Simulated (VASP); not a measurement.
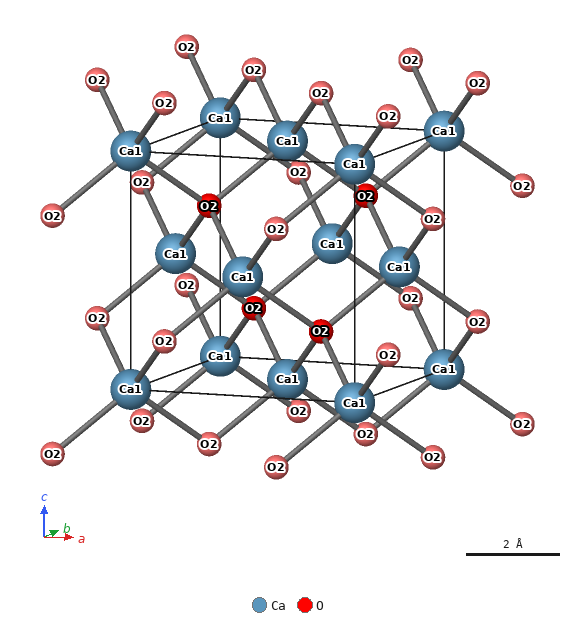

**Figure 1.** The input geometry of the first run (ball-and-stick view of the cell 4 times as large as that of the calculation, set on its symmetry axes, seen slightly off an axis; neighbours outside the cell are drawn fainter; atoms are numbered from 1 in the order of the input). Near neighbours in the crystal (not all of them lie inside the picture): Ca has 4 O at 2.26 Å; O has 4 Ca at 2.26 Å.

# CaO: a failed or faulty run and its cure

System: CaO (F-43m, 2 atoms in the cell).
Method of the first run: DFT, plane waves, PAW, settings varied from a PBEsol run (VASP 6.6.1).

The structure was built on a prototype by a generator. The run did not end well. The geometry comes from this level: r2SCAN. 

INCAR, the first run:
```
ENCUT = 520.000000
SIGMA = 0.010000
EDIFF = 1.00e-07
GGA = PS
PREC = Accurate
IBRION = -1
ISIF = 2
ISMEAR = 0
NBANDS = 15
NSW = 0
LASPH = .TRUE.
LCHARG = .FALSE.
LWAVE = .FALSE.
LREAL = .FALSE.
NELMDL = -12
ALGO = Damped
TIME = 0.5
AMIX = 0.2
BMIX = 0.0001
NELM = 67
```

KPOINTS, the first run:
```
KPOINTS created by Atomic Simulation Environment
0
Gamma
8 8 8
0 0 0
```

POSCAR, the first run:
```
Ca O
 1.0000000000000000
    -0.0000000000000000    2.6067317364962017    2.6067317364962017
     2.6067317364962017    0.0000000000000000    2.6067317364962017
     2.6067317364962017    2.6067317364962017    0.0000000000000000
 Ca  O
   1   1
Cartesian
  0.0000000000000000 -0.0000000000000000 -0.0000000000000000
  1.3033658682481006  1.3033658682481006  1.3033658682481006
```

Launched with:
```bash
mpirun -np 1 vasp_std
```

Hardware: 1 CPU thread, shared host.

OSZICAR and lines of OUTCAR (the first run):
```
N       E                     dE             d eps       ncg     rms           ort
DAV:   1     0.175244480658E+03    0.17524E+03   -0.84710E+03   435   0.111E+03
DAV:   2     0.801691845703E+01   -0.16723E+03   -0.15244E+03   435   0.315E+02
DAV:   3    -0.136353024016E+02   -0.21652E+02   -0.20890E+02   435   0.116E+02
DAV:   4    -0.151530495349E+02   -0.15177E+01   -0.14868E+01   435   0.336E+01
DAV:   5    -0.153362932084E+02   -0.18324E+00   -0.18100E+00   435   0.935E+00
DAV:   6    -0.153546297788E+02   -0.18337E-01   -0.18185E-01   435   0.303E+00
DAV:   7    -0.153571780849E+02   -0.25483E-02   -0.25307E-02   435   0.900E-01
[...]
DMP:  59    -0.129605383651E+02   -0.18152E-06   -0.17439E-06   435   0.231E-06   0.355E-06
DMP:  60    -0.129605385402E+02   -0.17506E-06   -0.16795E-06   435   0.222E-06   0.342E-06
DMP:  61    -0.129605387088E+02   -0.16863E-06   -0.16172E-06   435   0.214E-06   0.329E-06
DMP:  62    -0.129605388713E+02   -0.16243E-06   -0.15555E-06   435   0.205E-06   0.317E-06
DMP:  63    -0.129605390275E+02   -0.15629E-06   -0.14960E-06   435   0.197E-06   0.305E-06
DMP:  64    -0.129605391779E+02   -0.15033E-06   -0.14384E-06   435   0.190E-06   0.294E-06
DMP:  65    -0.129605393225E+02   -0.14462E-06   -0.13832E-06   435   0.183E-06   0.282E-06
DMP:  66    -0.129605394616E+02   -0.13909E-06   -0.13299E-06   435   0.176E-06   0.271E-06
DMP:  67    -0.129605395954E+02   -0.13377E-06   -0.12792E-06   435   0.169E-06   0.261E-06
   1 F= -.12960540E+02 E0= -.12960540E+02  d E =-.675859-138
[... from OUTCAR:]
   NELECT =      16.0000    total number of electrons
 E-fermi :   0.5070
  free  energy   TOTEN  =       -12.9605395954 eV
  energy  without entropy=      -12.9605395954  energy(sigma->0) =      -12.96053960
es evaluated       |
|     might not be reliable so examine the results carefully. If you find     |
|     spurious results, we suggest increasing NELM, if you were close to      |
|     convergence or switching to a different ALGO or adjusting the           |
|     density mixing parameters otherwise.                                    |
|                                                                             |
 -----------------------------------------------------------------------------
```

Diagnose this run and give a change of the input that cures it.

Answer. Settings noted for this run: NELMDL = -12; ALGO = Damped; TIME = 0.5; AMIX = 0.2; BMIX = 0.0001; NELM = 67. The run did not converge. Its last values aren't those of a finished run.

A run of the same system that converges differs from this input as follows (lines with − go, lines with + come):
```diff
+NELM = 120
-NELMDL = -12
-ALGO = Damped
-TIME = 0.5
-AMIX = 0.2
-BMIX = 0.0001
-NELM = 67
```

OSZICAR and lines of OUTCAR (the second run):
```
N       E                     dE             d eps       ncg     rms          rms(c)
DAV:   1     0.127458728436E+03    0.12746E+03   -0.82397E+03   870   0.106E+03
DAV:   2    -0.938062866290E+01   -0.13684E+03   -0.12569E+03  1080   0.280E+02
DAV:   3    -0.151577570637E+02   -0.57771E+01   -0.57347E+01  1045   0.614E+01
DAV:   4    -0.153565370575E+02   -0.19878E+00   -0.19870E+00  1270   0.968E+00
DAV:   5    -0.153574794658E+02   -0.94241E-03   -0.94236E-03  1038   0.836E-01    0.922E+00
DAV:   6    -0.131092616670E+02    0.22482E+01   -0.75297E+00   947   0.240E+01    0.418E+00
DAV:   7    -0.129889177751E+02    0.12034E+00   -0.76523E-01   984   0.813E+00    0.198E+00
[...]
   1 F= -.12960543E+02 E0= -.12960543E+02  d E =-.735330-132
       N       E                     dE             ncg
DAV:   1     0.610176841319E+03   -0.34571E+04      180
DAV:   2    -0.154578529168E+03   -0.76476E+03      236
DAV:   3    -0.183937575594E+03   -0.29359E+02      194
DAV:   4    -0.185163900994E+03   -0.12263E+01      306
DAV:   5    -0.185169555564E+03   -0.56546E-02      187
DAV:   6    -0.185169648301E+03   -0.92737E-04      283
DAV:   7    -0.185169649151E+03   -0.85023E-06      209
DAV:   8    -0.185169649173E+03   -0.21641E-07      190
[... from OUTCAR:]
   NELECT =      16.0000    total number of electrons
 E-fermi :   0.5028
  free  energy   TOTEN  =       -12.9605430970 eV
  energy  without entropy=      -12.9605430970  energy(sigma->0) =      -12.96054310
```

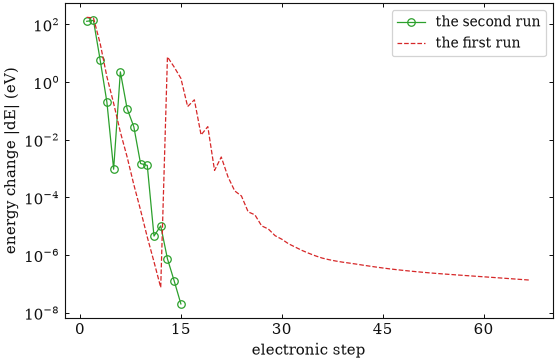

**Figure 2.** Convergence of the two runs: energy change |dE| against the electronic step. The second run takes 15 steps in all, and the first run stops after 67.

The two runs side by side:

| quantity | the first run | the second run |
| --- | --- | --- |
| outcome | not converged | converged |
| free energy per atom (eV) | – | −6.4803 |
| gap on the mesh (eV) | – | 3.20 |
| pressure (GPa) | – | −1.08 |
| volume per atom (Å³) | – | 17.71 |
| largest force (eV/Å) | – | 0.000 |
| SCF iterations | – | 15 |
| irreducible k-points | – | 29 |

Time and hardware: of two timed runs behind this (inputs of 2 atoms; 1 unconverged or failed), the shorter lasted 8.6 s of wall time and the longer 25 s, on one MPI rank of Intel Xeon 6975P-C. The machines were shared with other jobs.
